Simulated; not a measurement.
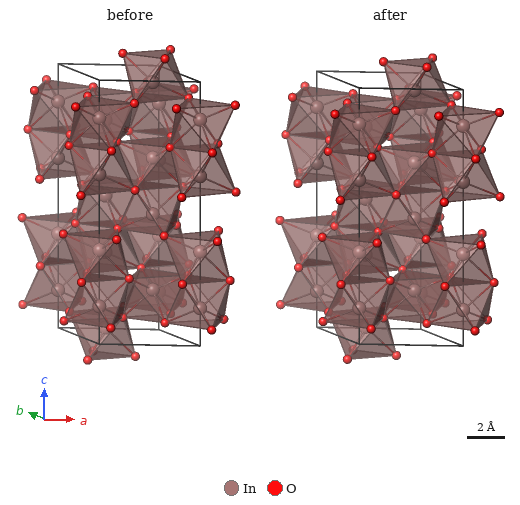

Left: a crystal of In2O3 (built on the corundum type) at its r2SCAN-relaxed geometry. Right: the same structure after one change, at the same scale. Style: polyhedral. Shown: the conventional cell (3 times the calculation's cell), slightly off an axis. Lengths and directions refer to the drawn axes.

Computed with DFT, r2SCAN, plane waves, PAW. Settings: plane-wave cutoff 500 eV; k-point mesh 6 × 6 × 6; occupations fixed; no spin polarisation.

Question: Which change leads from the left to the right?

Answer: The cell is strained by −3.0 % along c and +3.0 % across it (volume +2.9 %). The atoms and the free axis were relaxed with r2SCAN under that strain, and this is a single point on that geometry.

Question: And its effect?

Answer: Energy change: +22.9 meV per atom. Pressure: 0.0 GPa before, −6.3 GPa after. The principal stresses (compression positive) are 0.0 GPa along c and −9.4 GPa across it. The forces stay under 0.01 eV/Å. Among the bonded contacts that change: In–O 2.130 → 2.161 Å, In–O 2.258 → 2.284 Å. The space group stays R-3c (No. 167).

Two timed runs behind this (r2SCAN single point; inputs of 10 atoms) took 11 s of wall time each, on 2 threads of AMD EPYC 7R13 (Zen 3). Launch command: `dft run input.yaml --threads 2 --pin off --max-ram 29491MiB --backend cpu --events-out ev --progress --plain --runs-dir out`. The hosts were shared, and the program was a development build.
